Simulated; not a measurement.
A series of calculations on Sr9Ti7O24

## 1. Relaxation

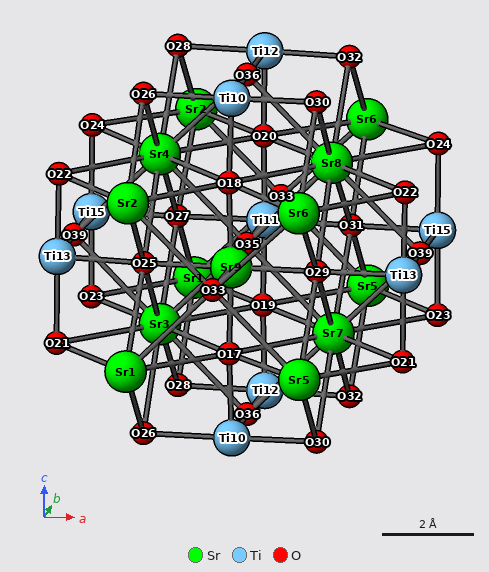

Starting structure of a defect cell of composition Sr9Ti7O24 (cell charge −1). The picture is a ball-and-stick view of the atoms within 5.0 Å of the atom that moves most (axes of the cell of the calculation (origin shifted)), seen slightly off an axis.

Method: DFT, PBEsol, PAW, plane waves.

Input
```yaml
crystal:
  lattice:
    - [7.782821, 0.000000, 0.000000]
    - [0.000000, 7.782821, 0.000000]
    - [0.000000, 0.000000, 7.782821]
  atoms:
    - { symbol: Sr, position: [0.998233, 0.997388, 0.999444] }
    - { symbol: Sr, position: [0.003975, 0.001097, 0.494727] }
    - { symbol: Sr, position: [0.998114, 0.499341, 0.000203] }
    - { symbol: Sr, position: [0.997489, 0.500793, 0.500637] }
    - { symbol: Sr, position: [0.500360, 0.996454, 0.003040] }
    - { symbol: Sr, position: [0.498116, 0.998420, 0.492773] }
    - { symbol: Sr, position: [0.499437, 0.499102, 0.000482] }
    - { symbol: Sr, position: [0.493586, 0.504132, 0.501228] }
    - { symbol: Sr, position: [0.252866, 0.252588, 0.250277], spin: 0.143 }
    - { symbol: Ti, position: [0.254192, 0.253271, 0.747484] }
    - { symbol: Ti, position: [0.251803, 0.748024, 0.252350] }
    - { symbol: Ti, position: [0.251602, 0.749553, 0.749610] }
    - { symbol: Ti, position: [0.750880, 0.251302, 0.254939] }
    - { symbol: Ti, position: [0.751764, 0.251568, 0.752078] }
    - { symbol: Ti, position: [0.750604, 0.748529, 0.248813] }
    - { symbol: Ti, position: [0.747527, 0.755237, 0.747378] }
    - { symbol: O, position: [0.247311, 0.250389, 0.996080], spin: 0.143 }
    - { symbol: O, position: [0.246418, 0.250440, 0.499248], spin: 0.143 }
    - { symbol: O, position: [0.245716, 0.750463, 0.000551] }
    - { symbol: O, position: [0.248169, 0.749489, 0.499317] }
    - { symbol: O, position: [0.748373, 0.250776, 0.999929] }
    - { symbol: O, position: [0.756173, 0.248214, 0.499317] }
    - { symbol: O, position: [0.751203, 0.747626, 0.999413] }
    - { symbol: O, position: [0.752963, 0.751242, 0.503534] }
    - { symbol: O, position: [0.001149, 0.249264, 0.249669], spin: 0.143 }
    - { symbol: O, position: [0.999782, 0.249530, 0.748348] }
    - { symbol: O, position: [0.998884, 0.750083, 0.248882] }
    - { symbol: O, position: [0.000508, 0.749252, 0.751365] }
    - { symbol: O, position: [0.501095, 0.248522, 0.252186], spin: 0.143 }
    - { symbol: O, position: [0.499531, 0.251691, 0.749828] }
    - { symbol: O, position: [0.500946, 0.751418, 0.248684] }
    - { symbol: O, position: [0.495790, 0.752201, 0.744988] }
    - { symbol: O, position: [0.248872, 0.000505, 0.252652], spin: 0.143 }
    - { symbol: O, position: [0.249819, 0.999708, 0.755392] }
    - { symbol: O, position: [0.249553, 0.501741, 0.250459], spin: 0.143 }
    - { symbol: O, position: [0.250489, 0.496377, 0.749794] }
    - { symbol: O, position: [0.750891, 0.002194, 0.249369] }
    - { symbol: O, position: [0.747420, 0.004582, 0.746310] }
    - { symbol: O, position: [0.749343, 0.501739, 0.249459] }
    - { symbol: O, position: [0.749301, 0.497884, 0.748790] }
  symmetry: { detect: false }
kpoints:
  mp_grid: { grid: [1, 1, 1], shift: [0.25, 0.25, 0.25] }
hamiltonian:
  xc: pbesol
total_charge: -1
magnetization:
  spin_polarized: true
scf:
  occupations: { method: fermi_dirac, width: 0.01 }
relax:
  f_tol: 0.03
  max_steps: 80
  escape_saddle: false
  adjacent_minimum: "off"
output:
  forces: true
  eigenvalues: true
  populations: true
  charged_corrections: { epsilon: 300 }
```

Run as
```bash
dft run in.yaml --threads 8 --pin off --max-ram 118750MiB --runs-dir r --events-out ev --progress --plain --backend cuda --devices 0,
```

**Predict the outcome.**

The atom that moves furthest is O35 (0.62 Å along [1 1 −3]). Largest moves by element: O 0.62 Å, Sr 0.20 Å, Ti 0.10 Å. The lattice vectors keep their values. Among the contacts that change: Sr4–O35 2.764 → 3.417 Å, Sr6–O18 2.773 → 3.418 Å, Sr2–O25 2.715 → 3.327 Å, Sr3–O17 2.742 → 3.323 Å. Bond angles that change, for instance: Sr9–O35–Ti11 178.7° → 143.6°, Sr9–O29–Ti13 178.4° → 143.6°, Sr9–O18–Ti10 176.5° → 143.6°. After 11 accepted moves (12 points after the start) the energy has fallen by 6.081 eV per cell of the calculation. The largest force component goes from 7.8 to 0.013 eV/Å. The line search rejected the trial step at point 9 of the run, counted from 0. The run took 56 s on 1 × NVIDIA GB300 Max-Q with 8 threads of Arm Neoverse-V2, peak memory 1.8 GiB.

The structure at the end:

```xyz
40
Lattice="7.7828 0.0000 0.0000 0.0000 7.7828 0.0000 0.0000 0.0000 7.7828" Properties=species:S:1:pos:R:3 pbc="T T T"
Sr    0.0535    0.0584    0.0554
Sr    7.7467    0.0524    4.0128
Sr    0.0505    4.0158    7.7444
Sr    7.7173    3.9920    4.0077
Sr    4.0101    7.7500    0.0455
Sr    4.0064    7.7187    3.9849
Sr    3.9856    4.0148    7.7166
Sr    3.9820    3.9895    3.9855
Sr    1.9724    1.9759    1.9741
Ti    2.0363    2.0155    5.8359
Ti    2.0106    5.8361    2.0352
Ti    1.9924    5.9141    5.8804
Ti    5.8339    2.0423    2.0101
Ti    5.8795    1.9979    5.9034
Ti    5.9059    5.8854    1.9926
Ti    5.8860    5.8911    5.8860
O     2.1429    1.4414    7.5527
O     1.3949    2.1380    4.1123
O     1.9194    6.1519    7.7023
O     2.0102    5.4791    3.8861
O     5.4731    2.0093    7.7227
O     6.0978    1.9554    3.8947
O     5.8735    5.7847    0.0004
O     5.7948    5.8644    3.9155
O     7.5522    2.1528    1.4404
O     7.7039    1.9255    6.1433
O     7.7225    5.4724    2.0013
O     7.7825    5.8773    5.7797
O     4.1115    1.3983    2.1303
O     3.8879    2.0137    5.4809
O     3.8949    6.1035    1.9492
O     3.9164    5.7990    5.8596
O     1.4409    7.5549    2.1502
O     2.0052    7.7262    5.4627
O     2.1344    4.1133    1.3962
O     1.9526    3.8974    6.1013
O     6.1451    7.7084    1.9220
O     5.7809    0.0050    5.8734
O     5.4793    3.8915    2.0121
O     5.8602    3.9202    5.7939
```

The end point in the same view:

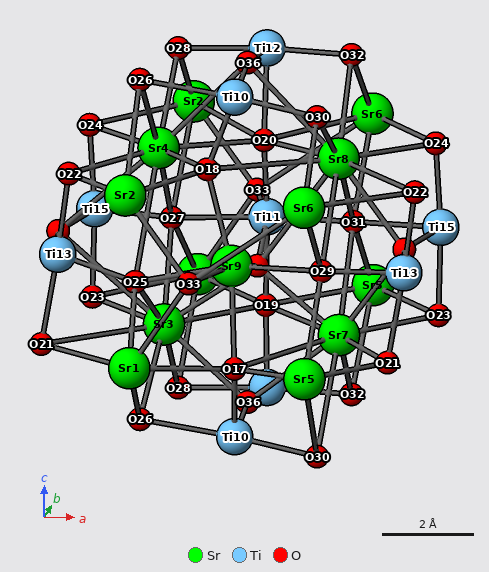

Limits of the set-up: the periodic images lie only 7.8 Å apart, so the values are limited by the cell's size; the cell is charged, on a uniform background, and energies carry no finite-size correction.

## 2. Relaxation

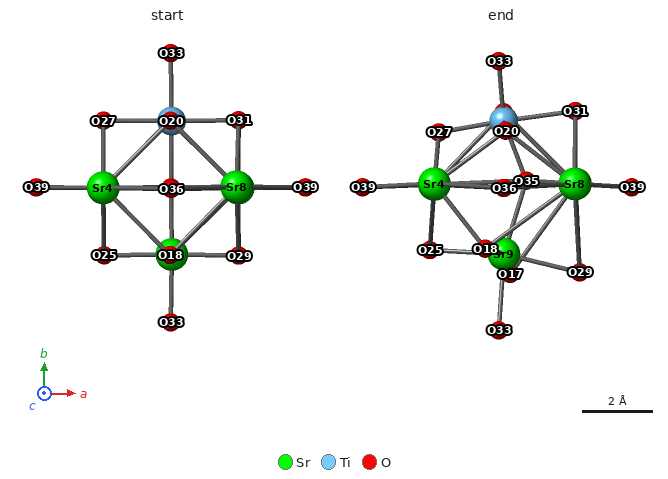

The structure of a defect cell of composition Sr9Ti7O24 before (left) and after (right) a relaxation, at one scale.

Style: ball-and-stick. Shown: the atoms within 4.2 Å of the atom that moves most (axes of the cell of the calculation (origin shifted)), along the c axis.

Method: DFT, PBEsol, PAW, plane waves.

The input:
```yaml
crystal:
  lattice:
    - [7.782821, 0.000000, 0.000000]
    - [0.000000, 7.782821, 0.000000]
    - [0.000000, 0.000000, 7.782821]
  atoms:
    - { symbol: Sr, position: [0.998233, 0.997388, 0.999444] }
    - { symbol: Sr, position: [0.003975, 0.001097, 0.494727] }
    - { symbol: Sr, position: [0.998114, 0.499341, 0.000203] }
    - { symbol: Sr, position: [0.997489, 0.500793, 0.500637] }
    - { symbol: Sr, position: [0.500360, 0.996454, 0.003040] }
    - { symbol: Sr, position: [0.498116, 0.998420, 0.492773] }
    - { symbol: Sr, position: [0.499437, 0.499102, 0.000482] }
    - { symbol: Sr, position: [0.493586, 0.504132, 0.501228] }
    - { symbol: Sr, position: [0.252866, 0.252588, 0.250277] }
    - { symbol: Ti, position: [0.254192, 0.253271, 0.747484] }
    - { symbol: Ti, position: [0.251803, 0.748024, 0.252350] }
    - { symbol: Ti, position: [0.251602, 0.749553, 0.749610] }
    - { symbol: Ti, position: [0.750880, 0.251302, 0.254939] }
    - { symbol: Ti, position: [0.751764, 0.251568, 0.752078] }
    - { symbol: Ti, position: [0.750604, 0.748529, 0.248813] }
    - { symbol: Ti, position: [0.747527, 0.755237, 0.747378] }
    - { symbol: O, position: [0.247311, 0.250389, 0.996080] }
    - { symbol: O, position: [0.246418, 0.250440, 0.499248] }
    - { symbol: O, position: [0.245716, 0.750463, 0.000551] }
    - { symbol: O, position: [0.248169, 0.749489, 0.499317] }
    - { symbol: O, position: [0.748373, 0.250776, 0.999929] }
    - { symbol: O, position: [0.756173, 0.248214, 0.499317] }
    - { symbol: O, position: [0.751203, 0.747626, 0.999413] }
    - { symbol: O, position: [0.752963, 0.751242, 0.503534] }
    - { symbol: O, position: [0.001149, 0.249264, 0.249669] }
    - { symbol: O, position: [0.999782, 0.249530, 0.748348] }
    - { symbol: O, position: [0.998884, 0.750083, 0.248882] }
    - { symbol: O, position: [0.000508, 0.749252, 0.751365] }
    - { symbol: O, position: [0.501095, 0.248522, 0.252186] }
    - { symbol: O, position: [0.499531, 0.251691, 0.749828] }
    - { symbol: O, position: [0.500946, 0.751418, 0.248684] }
    - { symbol: O, position: [0.495790, 0.752201, 0.744988] }
    - { symbol: O, position: [0.248872, 0.000505, 0.252652] }
    - { symbol: O, position: [0.249819, 0.999708, 0.755392] }
    - { symbol: O, position: [0.249553, 0.501741, 0.250459] }
    - { symbol: O, position: [0.250489, 0.496377, 0.749794] }
    - { symbol: O, position: [0.750891, 0.002194, 0.249369] }
    - { symbol: O, position: [0.747420, 0.004582, 0.746310] }
    - { symbol: O, position: [0.749343, 0.501739, 0.249459] }
    - { symbol: O, position: [0.749301, 0.497884, 0.748790] }
  symmetry: { detect: false }
kpoints:
  mp_grid: { grid: [1, 1, 1], shift: [0.25, 0.25, 0.25] }
hamiltonian:
  xc: pbesol
scf:
  occupations: { method: fermi_dirac, width: 0.01 }
relax:
  f_tol: 0.03
  max_steps: 80
  escape_saddle: false
  adjacent_minimum: "off"
output:
  forces: true
  eigenvalues: true
  populations: true
```

Run as
```bash
dft run in.yaml --threads 8 --pin off --max-ram 118750MiB --runs-dir r --events-out ev --progress --plain --backend cuda --devices 0,
```

Summarise the run.

After 13 geometry steps the energy has fallen by 5.350 eV per cell of the calculation. The largest force component goes from 6.4 to 0.011 eV/Å. The largest moves, 0.65 Å, are those of O25 and O35. O35 goes roughly along [3 1 0]. By element the largest moves are O 0.65 Å, Sr 0.19 Å, Ti 0.08 Å. The lattice vectors keep their values. Near-neighbour distances that change, for instance: Sr3–O17 2.742 → 3.394 Å, Sr4–O35 2.764 → 3.406 Å, Sr7–O29 2.764 → 3.344 Å, Sr3–O35 2.761 → 3.304 Å. Among the angles between lasting bonds that change: Sr9–O35–Ti11 178.7° → 142.2°, O33–Ti11–O35 178.8° → 157.2°, Sr7–O35–Sr8 90.8° → 109.1°. Cost: 34 s on 1 × NVIDIA GB300 Max-Q with 8 threads of Arm Neoverse-V2, peak memory 1.7 GiB.

Limits of the set-up: the periodic images lie only 7.8 Å apart, so the values are limited by the cell's size.

## 3. Defect

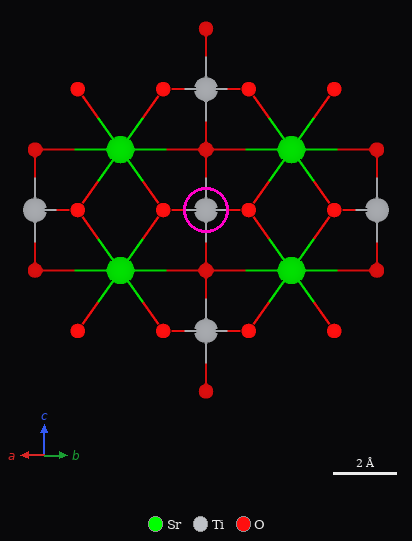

Perfect SrTiO3. Style: ball-and-stick. Shown: the atoms within 6.0 Å of one point, in a slice 3.4 Å thick across the line of sight, along [110].

These are results of an electronic-structure code, DFT, PBEsol, PAW, plane waves, not measurements. Set-up: plane-wave cutoff 420 eV; k-point mesh 1 × 1 × 1; mesh shifted by (0.25, 0.25, 0.25); no spin polarisation. Fermi-Dirac smearing of 0.01 eV. A uniform background neutralises the charged cell. The axes drawn are those of the host's conventional cell.

A titanium atom is replaced by strontium at the ringed place, in charge state −2. The supercell has 40 sites, and the atoms are relaxed at the host's cell.

### How do the neighbours respond?

In the host the Ti atom has 6 O at 1.95 Å; the Sr atom ends with 6 O at 2.22 to 2.29 Å. Of the host's atoms, an oxygen atom moves furthest from its site, by 0.64 Å.

The relaxed defect, seen from the same direction:

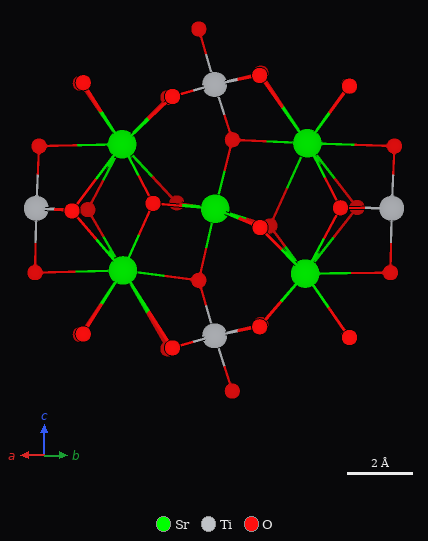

Limits of the set-up: the periodic images lie only 7.8 Å apart, so the values are limited by the cell's size; the cell is charged, on a uniform background, and energies carry no finite-size correction.

## 4. Defect

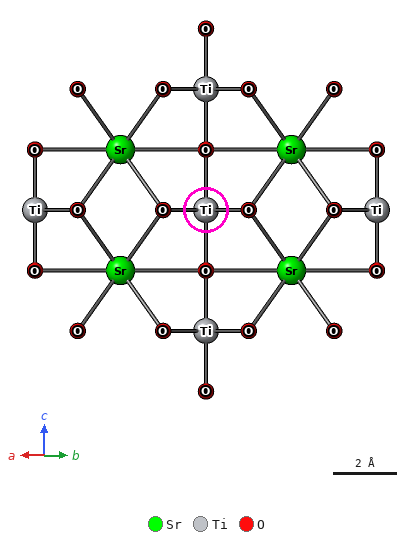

Perfect SrTiO3. Style: ball-and-stick. Shown: the atoms within 6.0 Å of one point, in a slice 5.0 Å thick across the line of sight, along [110].

Level of theory: DFT, PBEsol, PAW, plane waves. (plane-wave cutoff 420 eV; k-point mesh 1 × 1 × 1; mesh shifted by (0.25, 0.25, 0.25); no spin polarisation) Fermi-Dirac smearing of 0.01 eV. The axes drawn are those of the host's conventional cell.

A titanium atom is replaced by strontium at the ringed place, in charge state 0. The supercell has 40 sites, and the atoms are relaxed at the host's cell.

Q: Predict the relaxed surroundings of the defect.

A: In the host the Ti atom has 6 O at 1.95 Å; the Sr atom ends with 6 O at 2.22 to 2.27 Å. Of the host's atoms, an oxygen atom moves furthest from its site, by 0.64 Å.

The relaxed defect, seen from the same direction:

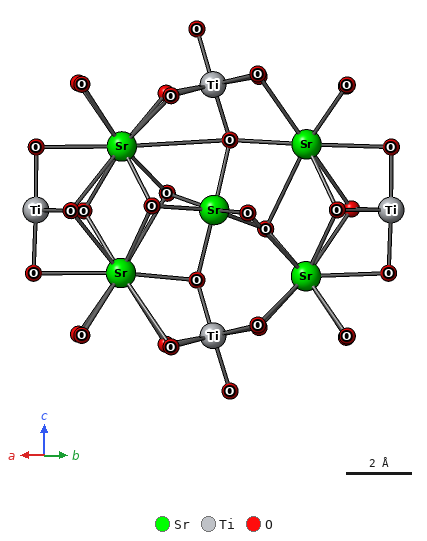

Limits of the set-up: the periodic images lie only 7.8 Å apart, so the values are limited by the cell's size.
